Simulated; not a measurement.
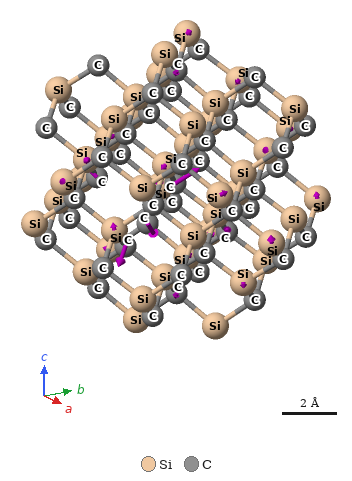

This is a relaxation of a defect cell of composition Si31C32 (cell charge +1). The starting structure is drawn; purple arrows show the displacements, magnified 5 times.

A ball-and-stick model of the atoms within 5.8 Å of the atom that moves most (axes of the cell of the calculation (origin shifted)), seen from a free direction.

These are results of DFT, PBEsol, PAW, plane waves, not measurements. Settings: plane-wave cutoff 420 eV; k-point mesh 1 × 1 × 1; mesh shifted by (0.25, 0.25, 0.25); collinear spin; atoms relaxed in a fixed cell; force threshold 0.03 eV/Å; at most 80 steps.

What did the optimiser do to the structure, and how much energy did it gain?

Over 4 accepted moves (5 points after the start) the energy falls by 1.866 eV per cell of the calculation. Largest force component: 2.1 eV/Å at the start, 0.0037 eV/Å at the end. The line search rejected the trial step at point 3 of the run, counted from 0. The largest move is that of a C atom, 0.23 Å along [1 1 1]. By element the largest moves are C 0.23 Å, Si 0.07 Å. The cell doesn't change. Among the contacts that change: C–Si 1.928 → 1.839 Å, C–Si 1.960 → 1.874 Å, C–Si 1.807 → 1.883 Å, C–Si 1.844 → 1.918 Å. Bond angles that change, for instance: C–Si–C 112.3° → 101.7°, Si–C–Si 105.8° → 115.4°, C–Si–C 111.1° → 101.7°. Cost: 64 s on 7 threads of Arm Neoverse-V2, peak memory 1.7 GiB.

Limits of the set-up: the cell is charged, on a uniform background, and energies carry no finite-size correction.
